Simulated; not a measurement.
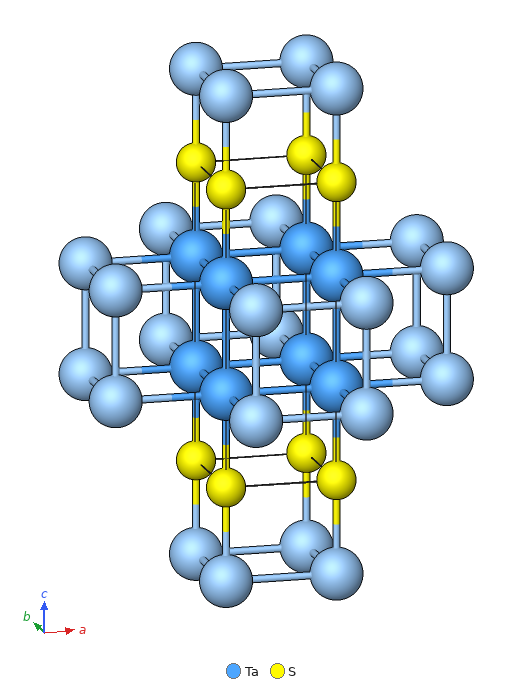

This ball-and-stick model is shown slightly off an axis. The parallelepiped is the conventional unit cell. Every bond is drawn to its end, so some atoms lie outside the box, in fainter colours. Cell: a = 2.80 Å, b = 2.80 Å, c = 7.53 Å, α = 90.00°, β = 90.00°, γ = 90.00°.

It goes back to a random cell made by a generator, so it need not be a real form of the compound. Earlier steps of the study may have refined or changed the cell and positions. A calculation with the program used it as input.

Characterise what is shown.

Answer. Its composition is Ta₂S. Space group: P4/mmm (No. 123). Lattice: primitive tetragonal. The cell holds 3 atoms (2 Ta, 1 S), Z = 1. About every Ta there are five Ta and one S in a distorted octahedral arrangement (about 2.8 Å to Ta, 2.4 Å to S). The coordination shell of S holds two Ta in a linear arrangement at about 2.4 Å. The bonds build a three-dimensional framework.

The calculation used an electronic-structure code, DFT PBE, scalar-relativistic, plane waves, PAW, with a cutoff energy of 420 eV, a 16×16×6 mesh of k-points, Gaussian smearing of 0.1 eV, no spin polarisation.

How large a gap does the method give, if there is one?

Answer. A metal: bands cross the Fermi level.

Predict the Bader charges.

Answer. Ta +0.32 e; S -0.64 e.

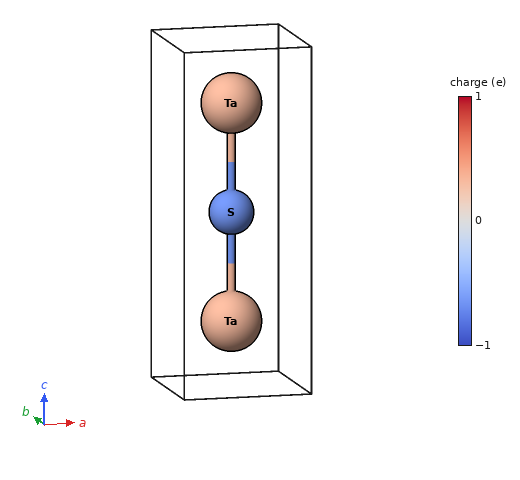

The atoms coloured by those charges. The run's cell of 3 atoms is drawn, so axes and origin can differ from the first picture.

Is this an equilibrium geometry for the method given?

Answer. Yes. All forces vanish to within 0.01 eV/Å. The pressure is 0.0 GPa, close to zero.

Cost: the PBE single point behind this (3 atoms in its input) took 47 s on one thread of Arm Neoverse V2, with a peak memory of 0.52 GiB. Launch command: `dft run input.yaml --threads 1 --pin off --max-ram 2048MiB --backend cpu --events-out ev --progress --plain --runs-dir out`. The host was shared, so the time is rough. The program was a development build.
